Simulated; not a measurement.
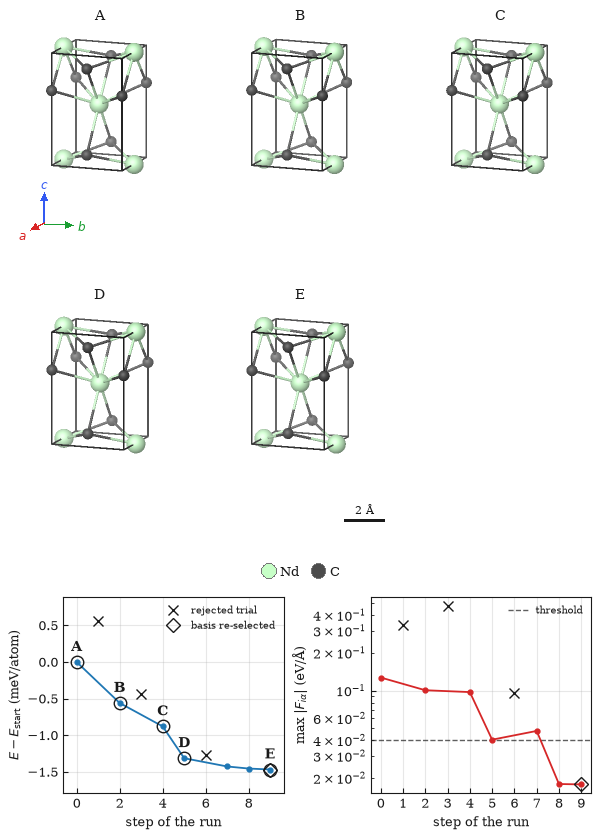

Frames of a relaxation of solid Nd₂C₃ (a generated structure, set up in Pmm2) (coarse preliminary run), marked on the history of the run. Style: ball-and-stick. Shown: the cell of the calculation, slightly off an axis.

The calculation used an electronic-structure code, DFT PBE, scalar-relativistic, plane waves, PAW; 4f electrons in the core of a trivalent norm-conserving potential.

Input
```yaml
crystal:
  lattice:
    - [3.4992103603, 0.0, 0.0]
    - [0.0, 3.8051476638, 0.0]
    - [0.0, 0.0, 5.8101068749]
  atoms:
    - { symbol: Nd, position: [0.5, 0.0, 0.9966284823] }
    - { symbol: Nd, position: [0.5, 0.5, 0.5101620963] }
    - { symbol: C, position: [0.0, 0.5, 0.1163096826] }
    - { symbol: C, position: [0.0, 0.5, 0.8828644885] }
    - { symbol: C, position: [0.0, 0.0, 0.6660352602] }
basis:
  ecutwfc: 660
kpoints:
  mp_grid: { grid: [6, 4, 4] }
hamiltonian:
  xc: pbe
  pseudopotentials:
    kind: paw
    paw: { Nd: "pseudopotentials/pbe/nc/lanthanide_3plus/Nd.nc.paw" }
scf:
  occupations: { method: gaussian, width: 0.1 }
  lower_state_search: "off"
output:
  forces: true
  stress: true
  eigenvalues: true
relax:
  adjacent_minimum: "off"
  f_tol: 0.04
  max_steps: 70
  cell: { stress_tol: 0.4 }
```

Command:
```bash
dft run input.yaml --threads 1 --pin off --max-ram 2560MiB --backend cpu --events-out ev --progress --plain --runs-dir out
```

Describe the path.

Answer. The energy falls by 1.5 meV per atom in 5 accepted moves (9 points after the start). Largest force component: 0.13 eV/Å at the start, 0.018 eV/Å at the end. The pressure goes from 0.11 to −0.02 GPa. The line search rejected the trial steps at points 1, 3, 6 of the run, counted from 0. The SCF was repeated once at an unchanged geometry on a basis and grid sized afresh for the cell, which shifted the energy by less than 0.05 meV per atom at most. C5 moves most relative to the cell: 0.053 Å along −c. By element the largest moves are C 0.053 Å, Nd 0.028 Å. The volume changes by +1.5 %, with a 3.499 → 3.458 Å (−1.2 %), b 3.805 → 3.914 Å (+2.9 %), c 5.810 → 5.804 Å (−0.1 %). Some distances before and after: Nd1–Nd2 3.539 → 3.601 Å, Nd1–Nd1 3.499 → 3.458 Å, Nd1–C3 2.677 → 2.716 Å, Nd2–C3 2.881 → 2.858 Å. Among the angles between lasting bonds that change: Nd2–C5–Nd2 141.4° → 144.4°, Nd2–C5–Nd2 88.0° → 91.0°, Nd1–C5–Nd2 132.4° → 130.3°. The space group stays Pmm2 (No. 25). Energy changes below include the shifts from bases selected anew. From step 0 to 2: volume +0.4 %, energy −0.6 meV per atom. From step 2 to 4: volume +0.2 %, energy −0.3 meV per atom. From step 4 to 5: C5 moves most (0.02 Å), volume +0.7 %, energy −0.4 meV per atom. From step 5 to 9: C5 moves most (0.03 Å), volume +0.3 %, energy −0.2 meV per atom.

Limits of the set-up: the k-point mesh may be coarse for a cell with partly filled bands.

The PBE cell relaxation behind this (5 atoms in its input) took 2.2 min (wall time) on one thread of Arm Neoverse V1, with a peak memory of 0.36 GiB. The host was shared with other jobs. The program was a development build.
